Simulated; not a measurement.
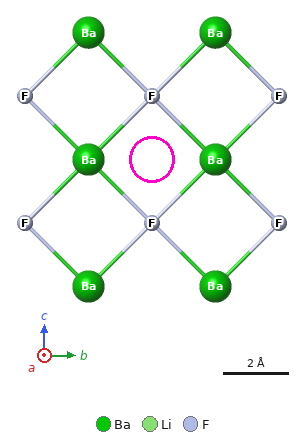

Perfect BaLiF3. Style: ball-and-stick. Shown: the atoms within 5.4 Å of one point, in a slice 3.4 Å thick across the line of sight, along the a axis.

All numbers below come from DFT, PBEsol, PAW, plane waves. Set-up: plane-wave cutoff 420 eV; k-point mesh 1 × 1 × 1; mesh shifted by (0.25, 0.25, 0.25); collinear spin. Fermi-Dirac smearing of 0.01 eV. A uniform background neutralises the charged cell. The axes drawn are those of the host's conventional cell.

An extra oxygen atom is put between the host's atoms (an interstitial) at the ringed place, in charge state +1. The supercell has 40 sites, and the atoms are relaxed at the host's cell.

Predict the relaxed surroundings of the defect.

The O atom starts with 2 Ba at 1.98 Å, 4 F at 1.98 Å around its place and ends with 4 F at 2.06 to 2.15 Å, 2 Ba at 2.32 Å. Of the host's atoms, a barium atom moves furthest from its site, by 0.34 Å. The O atom itself moves about 0.06 Å from where it was put, the exact value depending on how a shift of the host is counted. The cell's net moment is 3.00 μB.

The relaxed defect, seen from the same direction:

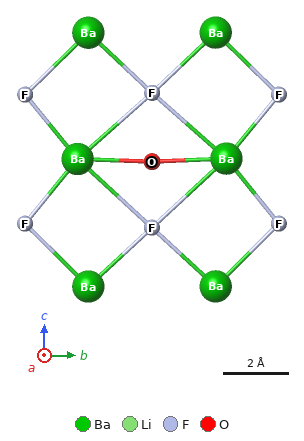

Limits of the set-up: the periodic images lie only 7.9 Å apart, so the values are limited by the cell's size; the cell is charged, on a uniform background, and energies carry no finite-size correction.

Time and hardware: the PBEsol relaxation behind this (41 atoms in its input) took 75 s on 8 threads of Arm Neoverse N1. Launch command: `dft run in.yaml --threads 8 --pin off --max-ram 13300MiB --runs-dir r --events-out ev --progress --plain`. The machine was shared, and the program was a development build.
